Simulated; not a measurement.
## Molecular dynamics, with input and output: GeSi (part 2 of 2)

The same run, continued: GeSi (Pmma, 16 atoms in the cell); DFT, r2SCAN, plane waves, PAW, no spin polarisation; cutoff 500 eV, 2×2×2 k-mesh, Fermi–Dirac smearing of 0.026 eV. The structure was built on a prototype by a generator. The geometry comes from this level: r2SCAN. It belongs to a series of runs on one base structure; here: NVT, Nosé–Hoover thermostat at 300 K.

Geometry of the input (Å; fractional positions):
```
7.8506  0.0000  0.0000
0.0000  7.8612  0.0000
0.0000  0.0000  5.5369
Si 0.3750  0.0000  0.8800
Si 0.1250  0.0000  0.1200
Ge 0.1250  0.2500  0.3694
Ge 0.3750  0.2500  0.6306
Si 0.3750  0.5000  0.8800
Si 0.1250  0.5000  0.1200
Ge 0.1250  0.7500  0.3694
Ge 0.3750  0.7500  0.6306
Si 0.8750  0.0000  0.8800
Si 0.6250  0.0000  0.1200
Ge 0.6250  0.2500  0.3694
Ge 0.8750  0.2500  0.6306
Si 0.8750  0.5000  0.8800
Si 0.6250  0.5000  0.1200
Ge 0.6250  0.7500  0.3694
Ge 0.8750  0.7500  0.6306
```

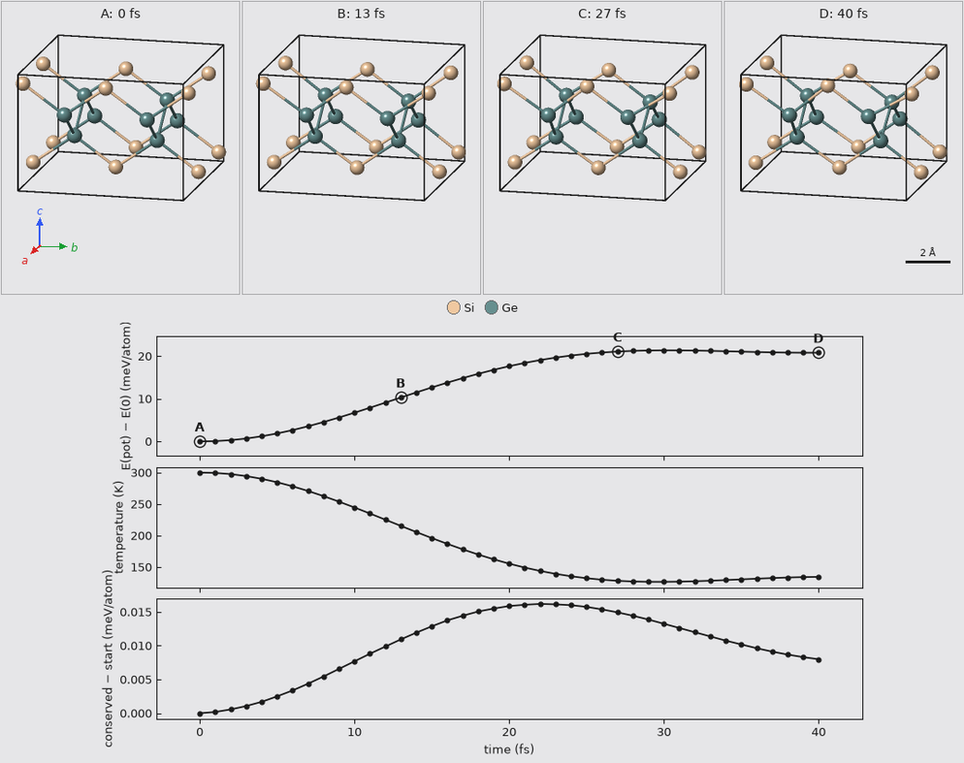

Fig. 1: Frames of the molecular dynamics (ball-and-stick, simulation cell, seen slightly off an axis) above the curves, on which the letters mark them. The trajectory kept here has 41 frames over 40 fs. The temperature starts at 300 K, ranges from 126 to 300 K and averages 133 K over the second half. The potential energy ends 20.8 meV/atom above its first value. The conserved quantity stays within 0.016 meV/atom. With the common drift removed, the root-mean-square displacement is 0.10 Å, and Ge16 has moved furthest (0.17 Å).

```
SCF converged after 2 iterations
Free energy (F): -39534.655651 eV
Harris-Foulkes:  -39534.655651 eV  (|F-HF|=7.42e-10)
Internal energy: -39534.655613 eV  (E = F + TS)
E sigma→0 (E₀):  -39534.655632 eV
Entropy (-TS):   -0.000038 eV (-0.002 meV/atom)
Fermi energy:    7.647139 eV
--- Per-component energies (eV) ---
  E_band       = -1296.430380
  E_kinetic    = 1212.855881
  E_local      = -22531.558077  (includes V_loc(G=0)·N_el)
  E_nonlocal   = 3561.808605
  E_hartree    = 9993.329827
  E_xc         = -965.006000
  E_vxc        = -941.351545  (∫ρ·V_xc dr)
  E_paw        = -20431.780078  (= ΣΔE_a)
  E_vpaw       = -2630.819395  (= ΣTr[D̂ρ^β])
  E_aug_tail   = 0.000157  (compensation charges beyond the density's cutoff)
  E_vtau       = 45.973956  (kinetic-family band-sum trace: ∫τ·v_τ [+ j·A + Jᵃ·Aᵃ] dr)
  E_ewald      = -10365.008339
  E_core_change = -9.297590  (= ΣΔE_core)
  E_smearing   = -0.000038  (= −TS)
  E_closure    = -0.000000  (closes the sum)
  Σ components = -39534.655651   (vs F -39534.655651, Δ=0.00e0)
--- Forces (eV/Å), atoms counted from 1 ---
  atom   1  Si     0.10922702    -0.31342844    -0.31657574
  atom   2  Si    -0.10520481     0.21341336    -0.15181583
  atom   3  Ge     0.79824293     0.24371277     0.63020007
  atom   4  Ge    -0.11489272    -0.07661655    -0.37242590
  atom   5  Si     0.06745872    -0.05713367     0.17690908
  atom   6  Si     0.01792145     0.00955675    -0.08887234
  atom   7  Ge    -0.02509407    -0.06679837    -0.20990332
  atom   8  Ge     0.02001126     0.11613023     0.77081744
  atom   9  Si     0.24583764     0.19113416    -0.08997562
  atom  10  Si    -0.24859589     0.05296048    -0.12101796
  atom  11  Ge    -0.40594389     0.41025507     0.71442454
  atom  12  Ge    -0.33419907    -0.79634062    -0.17126167
  atom  13  Si    -0.31476518     0.06420595    -0.21903466
  atom  14  Si     0.14856133    -0.08158506     0.18684433
  atom  15  Ge     0.33405162    -0.44644861     0.15956614
  atom  16  Ge    -0.19261947     0.53697567    -0.89787294
  max |Σ_I F_I| component: 6.87e-6 eV/Å
--- MD trajectory: 40 steps, t = 0.0 → 40.0 fs ---
  final state: T = 134.5 K   F+E_penalty+E_count = -39534.65565126 eV   E_kin = 0.260705 eV
  conserved energy: peak-to-peak 2.587e-4 eV (1.617e-5 eV/atom) over 40.0 fs
```

Trajectory as extended XYZ (Å, eV, eV/Å), 13 of the 41 frames kept, from step=0 to step=40:
```
16
Lattice="7.8506 0.0000 0.0000 0.0000 7.8612 0.0000 0.0000 0.0000 5.5369" Properties=species:S:1:pos:R:3:forces:R:3 step=0 time_fs=0.0 energy=-39534.98847 temperature=300.0
Si    2.9440    0.0000    4.8724    0.0000   0.0000   0.0102
Si    0.9813    0.0000    0.6645    0.0000   0.0000  -0.0102
Ge    0.9813    1.9653    2.0452    0.0000   0.0000  -0.0247
Ge    2.9440    1.9653    3.4916    0.0000   0.0000   0.0247
Si    2.9440    3.9306    4.8724    0.0000   0.0000   0.0102
Si    0.9813    3.9306    0.6645    0.0000   0.0000  -0.0102
Ge    0.9813    5.8959    2.0452    0.0000   0.0000  -0.0247
Ge    2.9440    5.8959    3.4916    0.0000   0.0000   0.0247
Si    6.8692    0.0000    4.8724    0.0000   0.0000   0.0102
Si    4.9066    0.0000    0.6645    0.0000   0.0000  -0.0102
Ge    4.9066    1.9653    2.0452    0.0000   0.0000  -0.0247
Ge    6.8692    1.9653    3.4916    0.0000   0.0000   0.0247
Si    6.8692    3.9306    4.8724    0.0000   0.0000   0.0102
Si    4.9066    3.9306    0.6645    0.0000   0.0000  -0.0102
Ge    4.9066    5.8959    2.0452    0.0000   0.0000  -0.0247
Ge    6.8692    5.8959    3.4916    0.0000   0.0000   0.0247
16
Lattice="7.8506 0.0000 0.0000 0.0000 7.8612 0.0000 0.0000 0.0000 5.5369" Properties=species:S:1:pos:R:3:forces:R:3 step=3 time_fs=3.0 energy=-39534.97765 temperature=294.4
Si    2.9463    0.0158    4.8834   -0.0490  -0.2401  -0.1257
Si    0.9742   -0.0141    0.6606    0.0859   0.1167   0.0771
Ge    0.9742    1.9622    2.0369    0.1109  -0.1096   0.0752
Ge    2.9447    1.9641    3.4930   -0.0255   0.0561  -0.0893
Si    2.9419    3.9345    4.8657    0.0322   0.0066  -0.0154
Si    0.9910    3.9224    0.6710   -0.0799   0.1244  -0.0627
Ge    0.9769    5.8950    2.0515   -0.0228  -0.0807  -0.0528
Ge    2.9436    5.8991    3.4800    0.0010   0.1228   0.2112
Si    6.8749   -0.0095    4.8738   -0.1203   0.1807  -0.0735
Si    4.9071   -0.0003    0.6655    0.0834   0.0028  -0.0230
Ge    4.9114    1.9624    2.0380   -0.0352   0.0747   0.0761
Ge    6.8737    1.9783    3.4922   -0.0538  -0.1939   0.0365
Si    6.8701    3.9258    4.8833    0.0719   0.0424   0.0089
Si    4.9047    3.9326    0.6571   -0.0333  -0.0052   0.0784
Ge    4.9062    5.9003    2.0442    0.0668  -0.0821  -0.0116
Ge    6.8684    5.8893    3.5067   -0.0325  -0.0156  -0.1093
16
Lattice="7.8506 0.0000 0.0000 0.0000 7.8612 0.0000 0.0000 0.0000 5.5369" Properties=species:S:1:pos:R:3:forces:R:3 step=7 time_fs=7.0 energy=-39534.93173 temperature=270.8
Si    2.9492    0.0356    4.8974   -0.1123  -0.5207  -0.2799
Si    0.9652   -0.0323    0.6559    0.2005   0.2604   0.1828
Ge    0.9650    1.9579    2.0259    0.2473  -0.2480   0.2061
Ge    2.9456    1.9626    3.4945   -0.0560   0.1250  -0.2327
Si    2.9394    3.9396    4.8568    0.0701   0.0144  -0.0459
Si    1.0034    3.9122    0.6794   -0.1741   0.2833  -0.1308
Ge    0.9711    5.8937    2.0599   -0.0521  -0.1807  -0.0869
Ge    2.9432    5.9036    3.4649    0.0025   0.2577   0.4381
Si    6.8818   -0.0213    4.8753   -0.2712   0.4013  -0.1718
Si    4.9082   -0.0007    0.6667    0.1833   0.0039  -0.0428
Ge    4.9177    1.9586    2.0285   -0.0791   0.1737   0.2084
Ge    6.8796    1.9952    3.4931   -0.1222  -0.4314   0.0370
Si    6.8716    3.9196    4.8979    0.1587   0.0954   0.0074
Si    4.9019    3.9353    0.6475   -0.0746  -0.0128   0.1890
Ge    4.9057    5.9061    2.0427    0.1519  -0.1880   0.0067
Ge    6.8672    5.8804    3.5265   -0.0727  -0.0335  -0.2846
16
Lattice="7.8506 0.0000 0.0000 0.0000 7.8612 0.0000 0.0000 0.0000 5.5369" Properties=species:S:1:pos:R:3:forces:R:3 step=10 time_fs=10.0 energy=-39534.88078 temperature=244.6
Si    2.9510    0.0486    4.9069   -0.1522  -0.6928  -0.3716
Si    0.9591   -0.0451    0.6530    0.2765   0.3536   0.2469
Ge    0.9585    1.9543    2.0179    0.3399  -0.3371   0.2990
Ge    2.9461    1.9616    3.4954   -0.0758   0.1678  -0.3292
Si    2.9377    3.9436    4.8499    0.0931   0.0188  -0.0630
Si    1.0122    3.9055    0.6853   -0.2302   0.3881  -0.1770
Ge    0.9666    5.8925    2.0660   -0.0723  -0.2453  -0.1092
Ge    2.9429    5.9073    3.4541    0.0036   0.3351   0.5867
Si    6.8860   -0.0287    4.8759   -0.3652   0.5431  -0.2314
Si    4.9097   -0.0010    0.6675    0.2416   0.0033  -0.0603
Ge    4.9224    1.9561    2.0216   -0.1102   0.2449   0.3035
Ge    6.8839    2.0073    3.4938   -0.1699  -0.5880   0.0270
Si    6.8733    3.9152    4.9089    0.2094   0.1303   0.0056
Si    4.8996    3.9372    0.6411   -0.0993  -0.0189   0.2612
Ge    4.9056    5.9101    2.0417    0.2106  -0.2621   0.0213
Ge    6.8661    5.8737    3.5410   -0.0999  -0.0409  -0.4095
16
Lattice="7.8506 0.0000 0.0000 0.0000 7.8612 0.0000 0.0000 0.0000 5.5369" Properties=species:S:1:pos:R:3:forces:R:3 step=13 time_fs=13.0 energy=-39534.82372 temperature=215.3
Si    2.9523    0.0596    4.9153   -0.1808  -0.8273  -0.4424
Si    0.9538   -0.0568    0.6508    0.3352   0.4305   0.2927
Ge    0.9523    1.9504    2.0103    0.4238  -0.4061   0.3843
Ge    2.9466    1.9609    3.4959   -0.0928   0.1996  -0.4126
Si    2.9363    3.9476    4.8428    0.1104   0.0216  -0.0733
Si    1.0202    3.8999    0.6905   -0.2706   0.4732  -0.2160
Ge    0.9620    5.8910    2.0720   -0.0898  -0.2979  -0.1284
Ge    2.9426    5.9114    3.4440    0.0046   0.3922   0.7140
Si    6.8891   -0.0345    4.8757   -0.4329   0.6585  -0.2764
Si    4.9119   -0.0013    0.6681    0.2801   0.0024  -0.0801
Ge    4.9269    1.9538    2.0152   -0.1402   0.3113   0.3931
Ge    6.8879    2.0187    3.4946   -0.2134  -0.7227   0.0101
Si    6.8757    3.9113    4.9199    0.2423   0.1594   0.0029
Si    4.8969    3.9391    0.6354   -0.1153  -0.0256   0.3208
Ge    4.9057    5.9139    2.0407    0.2637  -0.3297   0.0367
Ge    6.8650    5.8670    3.5550   -0.1243  -0.0395  -0.5254
16
Lattice="7.8506 0.0000 0.0000 0.0000 7.8612 0.0000 0.0000 0.0000 5.5369" Properties=species:S:1:pos:R:3:forces:R:3 step=17 time_fs=17.0 energy=-39534.75083 temperature=178.1
Si    2.9532    0.0701    4.9244   -0.1957  -0.9446  -0.5061
Si    0.9484   -0.0703    0.6493    0.3749   0.5034   0.3197
Ge    0.9449    1.9443    2.0009    0.5224  -0.4571   0.4816
Ge    2.9471    1.9603    3.4958   -0.1110   0.2211  -0.4991
Si    2.9350    3.9530    4.8330    0.1241   0.0223  -0.0742
Si    1.0296    3.8949    0.6966   -0.2977   0.5462  -0.2521
Ge    0.9558    5.8884    2.0797   -0.1078  -0.3453  -0.1494
Ge    2.9422    5.9176    3.4320    0.0060   0.4387   0.8481
Si    6.8911   -0.0390    4.8742   -0.4708   0.7641  -0.3116
Si    4.9162   -0.0017    0.6684    0.2946   0.0021  -0.1085
Ge    4.9326    1.9513    2.0072   -0.1794   0.3887   0.5010
Ge    6.8929    2.0325    3.4956   -0.2641  -0.8644  -0.0192
Si    6.8799    3.9069    4.9346    0.2527   0.1866  -0.0039
Si    4.8929    3.9416    0.6294   -0.1196  -0.0352   0.3764
Ge    4.9064    5.9182    2.0393    0.3233  -0.4069   0.0584
Ge    6.8633    5.8579    3.5727   -0.1518  -0.0196  -0.6610
16
Lattice="7.8506 0.0000 0.0000 0.0000 7.8612 0.0000 0.0000 0.0000 5.5369" Properties=species:S:1:pos:R:3:forces:R:3 step=20 time_fs=20.0 energy=-39534.70619 temperature=155.4
Si    2.9531    0.0747    4.9294   -0.1875  -0.9851  -0.5332
Si    0.9458   -0.0786    0.6493    0.3710   0.5336   0.3125
Ge    0.9400    1.9391    1.9945    0.5868  -0.4594   0.5399
Ge    2.9474    1.9601    3.4950   -0.1213   0.2201  -0.5428
Si    2.9344    3.9572    4.8254    0.1276   0.0201  -0.0646
Si    1.0356    3.8930    0.7002   -0.2976   0.5654  -0.2651
Ge    0.9509    5.8860    2.0853   -0.1163  -0.3618  -0.1620
Ge    2.9419    5.9229    3.4241    0.0071   0.4528   0.9209
Si    6.8910   -0.0396    4.8719   -0.4556   0.8030  -0.3195
Si    4.9205   -0.0019    0.6683    0.2762   0.0036  -0.1293
Ge    4.9367    1.9500    2.0020   -0.2088   0.4358   0.5709
Ge    6.8963    2.0418    3.4963   -0.2957  -0.9406  -0.0434
Si    6.8841    3.9042    4.9456    0.2330   0.1971  -0.0127
Si    4.8894    3.9432    0.6262   -0.1087  -0.0428   0.3988
Ge    4.9074    5.9209    2.0384    0.3583  -0.4533   0.0752
Ge    6.8618    5.8511    3.5851   -0.1685   0.0117  -0.7458
16
Lattice="7.8506 0.0000 0.0000 0.0000 7.8612 0.0000 0.0000 0.0000 5.5369" Properties=species:S:1:pos:R:3:forces:R:3 step=23 time_fs=23.0 energy=-39534.67400 temperature=139.2
Si    2.9525    0.0762    4.9328   -0.1632  -0.9853  -0.5445
Si    0.9442   -0.0853    0.6503    0.3380   0.5418   0.2825
Ge    0.9358    1.9334    1.9887    0.6434  -0.4287   0.5847
Ge    2.9474    1.9602    3.4935   -0.1287   0.2042  -0.5672
Si    2.9343    3.9614    4.8176    0.1259   0.0154  -0.0461
Si    1.0407    3.8929    0.7030   -0.2806   0.5522  -0.2649
Ge    0.9459    5.8832    2.0908   -0.1197  -0.3611  -0.1723
Ge    2.9416    5.9287    3.4173    0.0083   0.4503   0.9693
Si    6.8895   -0.0378    4.8686   -0.4034   0.8053  -0.3129
Si    4.9256   -0.0022    0.6678    0.2336   0.0071  -0.1473
Ge    4.9405    1.9492    1.9974   -0.2386   0.4716   0.6299
Ge    6.8993    2.0499    3.4970   -0.3214  -0.9904  -0.0674
Si    6.8889    3.9021    4.9566    0.1899   0.1985  -0.0260
Si    4.8856    3.9448    0.6243   -0.0858  -0.0505   0.4042
Ge    4.9087    5.9231    2.0376    0.3841  -0.4886   0.0921
Ge    6.8600    5.8442    3.5966   -0.1819   0.0583  -0.8142
16
Lattice="7.8506 0.0000 0.0000 0.0000 7.8612 0.0000 0.0000 0.0000 5.5369" Properties=species:S:1:pos:R:3:forces:R:3 step=27 time_fs=27.0 energy=-39534.65120 temperature=128.2
Si    2.9509    0.0735    4.9346   -0.1098  -0.9250  -0.5367
Si    0.9437   -0.0917    0.6530    0.2558   0.5186   0.2112
Ge    0.9315    1.9249    1.9821    0.7066  -0.3372   0.6241
Ge    2.9473    1.9607    3.4906   -0.1342   0.1616  -0.5697
Si    2.9347    3.9671    4.8069    0.1172   0.0051  -0.0086
Si    1.0462    3.8954    0.7055   -0.2346   0.4859  -0.2450
Ge    0.9390    5.8787    2.0977   -0.1153  -0.3333  -0.1833
Ge    2.9413    5.9373    3.4100    0.0102   0.4218   0.9951
Si    6.8855   -0.0315    4.8627   -0.2844   0.7508  -0.2849
Si    4.9335   -0.0025    0.6664    0.1444   0.0151  -0.1634
Ge    4.9452    1.9490    1.9925   -0.2790   0.4991   0.6893
Ge    6.9028    2.0588    3.4978   -0.3455  -1.0155  -0.0968
Si    6.8962    3.9003    4.9712    0.0997   0.1865  -0.0529
Si    4.8801    3.9466    0.6236   -0.0397  -0.0605   0.3867
Ge    4.9113    5.9251    2.0367    0.4030  -0.5167   0.1138
Ge    6.8574    5.8352    3.6105   -0.1944   0.1438  -0.8790
16
Lattice="7.8506 0.0000 0.0000 0.0000 7.8612 0.0000 0.0000 0.0000 5.5369" Properties=species:S:1:pos:R:3:forces:R:3 step=30 time_fs=30.0 energy=-39534.64660 temperature=126.5
Si    2.9493    0.0682    4.9341   -0.0591  -0.8367  -0.5137
Si    0.9443   -0.0946    0.6558    0.1744   0.4765   0.1393
Ge    0.9292    1.9181    1.9780    0.7442  -0.2343   0.6399
Ge    2.9470    1.9613    3.4875   -0.1350   0.1163  -0.5499
Si    2.9354    3.9714    4.7989    0.1073  -0.0056   0.0277
Si    1.0494    3.8990    0.7064   -0.1856   0.4038  -0.2176
Ge    0.9337    5.8749    2.1027   -0.1050  -0.2933  -0.1901
Ge    2.9410    5.9444    3.4059    0.0119   0.3812   0.9852
Si    6.8815   -0.0241    4.8573   -0.1684   0.6687  -0.2524
Si    4.9400   -0.0027    0.6648    0.0594   0.0231  -0.1671
Ge    4.9483    1.9496    1.9897   -0.3095   0.5031   0.7182
Ge    6.9049    2.0642    3.4983   -0.3554  -1.0039  -0.1163
Si    6.9021    3.8996    4.9819    0.0127   0.1678  -0.0811
Si    4.8758    3.9478    0.6245    0.0030  -0.0674   0.3571
Ge    4.9138    5.9259    2.0362    0.4050  -0.5227   0.1286
Ge    6.8551    5.8287    3.6197   -0.1999   0.2234  -0.9078
16
Lattice="7.8506 0.0000 0.0000 0.0000 7.8612 0.0000 0.0000 0.0000 5.5369" Properties=species:S:1:pos:R:3:forces:R:3 step=33 time_fs=33.0 energy=-39534.64863 temperature=128.3
Si    2.9475    0.0602    4.9320   -0.0048  -0.7141  -0.4751
Si    0.9454   -0.0960    0.6590    0.0854   0.4151   0.0566
Ge    0.9278    1.9110    1.9746    0.7726  -0.1075   0.6459
Ge    2.9465    1.9620    3.4838   -0.1327   0.0626  -0.5132
Si    2.9365    3.9758    4.7909    0.0958  -0.0187   0.0693
Si    1.0521    3.9039    0.7067   -0.1277   0.2998  -0.1824
Ge    0.9282    5.8707    2.1074   -0.0883  -0.2384  -0.1962
Ge    2.9408    5.9519    3.4029    0.0139   0.3234   0.9500
Si    6.8769   -0.0145    4.8511   -0.0404   0.5545  -0.2120
Si    4.9468   -0.0028    0.6627   -0.0344   0.0321  -0.1624
Ge    4.9510    1.9508    1.9878   -0.3399   0.4922   0.7333
Ge    6.9066    2.0683    3.4986   -0.3579  -0.9675  -0.1338
Si    6.9081    3.8994    4.9925   -0.0849   0.1420  -0.1162
Si    4.8715    3.9487    0.6265    0.0489  -0.0734   0.3157
Ge    4.9168    5.9261    2.0358    0.3962  -0.5152   0.1414
Ge    6.8526    5.8223    3.6278   -0.2020   0.3129  -0.9208
16
Lattice="7.8506 0.0000 0.0000 0.0000 7.8612 0.0000 0.0000 0.0000 5.5369" Properties=species:S:1:pos:R:3:forces:R:3 step=37 time_fs=37.0 energy=-39534.65425 temperature=132.6
Si    2.9451    0.0462    4.9269    0.0649  -0.5028  -0.3969
Si    0.9473   -0.0960    0.6635   -0.0302   0.3079  -0.0623
Ge    0.9273    1.9013    1.9713    0.7948   0.0876   0.6414
Ge    2.9457    1.9631    3.4780   -0.1248  -0.0164  -0.4412
Si    2.9383    3.9814    4.7806    0.0794  -0.0395   0.1301
Si    1.0551    3.9119    0.7063   -0.0437   0.1384  -0.1291
Ge    0.9207    5.8647    2.1134   -0.0563  -0.1462  -0.2039
Ge    2.9405    5.9626    3.4008    0.0171   0.2178   0.8639
Si    6.8707    0.0008    4.8417    0.1306   0.3604  -0.1470
Si    4.9555   -0.0028    0.6590   -0.1612   0.0445  -0.1435
Ge    4.9541    1.9532    1.9867   -0.3789   0.4548   0.7315
Ge    6.9082    2.0721    3.4988   -0.3494  -0.8833  -0.1553
Si    6.9156    3.8998    5.0060   -0.2197   0.0996  -0.1723
Si    4.8660    3.9497    0.6307    0.1088  -0.0792   0.2462
Ge    4.9215    5.9254    2.0356    0.3678  -0.4845   0.1541
Ge    6.8489    5.8145    3.6370   -0.1992   0.4408  -0.9159
16
Lattice="7.8506 0.0000 0.0000 0.0000 7.8612 0.0000 0.0000 0.0000 5.5369" Properties=species:S:1:pos:R:3:forces:R:3 step=40 time_fs=40.0 energy=-39534.65565 temperature=134.5
Si    2.9436    0.0337    4.9216    0.1092  -0.3134  -0.3166
Si    0.9486   -0.0948    0.6667   -0.1052   0.2134  -0.1518
Ge    0.9281    1.8941    1.9698    0.7982   0.2437   0.6302
Ge    2.9449    1.9639    3.4729   -0.1149  -0.0766  -0.3724
Si    2.9400    3.9856    4.7732    0.0675  -0.0571   0.1769
Si    1.0572    3.9184    0.7055    0.0179   0.0096  -0.0889
Ge    0.9150    5.8600    2.1176   -0.0251  -0.0668  -0.2099
Ge    2.9403    5.9710    3.4004    0.0200   0.1161   0.7708
Si    6.8664    0.0138    4.8341    0.2458   0.1911  -0.0900
Si    4.9616   -0.0026    0.6557   -0.2486   0.0530  -0.1210
Ge    4.9559    1.9557    1.9868   -0.4059   0.4103   0.7144
Ge    6.9089    2.0737    3.4987   -0.3342  -0.7963  -0.1713
Si    6.9205    3.9005    5.0156   -0.3148   0.0642  -0.2190
Si    4.8623    3.9501    0.6348    0.1486  -0.0816   0.1868
Ge    4.9255    5.9241    2.0356    0.3341  -0.4464   0.1596
Ge    6.8458    5.8091    3.6426   -0.1926   0.5370  -0.8979
```

Key numbers:

- outcome: finished
- mean temperature over the second half: 133 K
- trajectory: 40 steps, 40 fs
- ensemble: nvt_nose_hoover
- temperature in the input: 300 K
- time step: 1.0 fs
- space group of the start (tolerance 0.01 Å): Pmma (51)
- electrons treated: 144
- potential energy (free energy of the electrons) (last step): −39534.6557 eV
- Fermi energy (last step): 7.647 eV
- largest force (length of the vector) (last step): 1.064 eV/Å
- wall time: 3.8 min (CPU time 15 min)
- peak memory: 1.8 GiB

Remarks:

The k-point mesh may be coarse for a cell of this size, so the results may not be converged. So short a trajectory is not equilibrated. The mean temperature stays far from the 300 K of the thermostat over the second half: the run isn't equilibrated.

Hardware: 4 threads of Arm Neoverse V2. The host was shared with other jobs. The program was a development build.
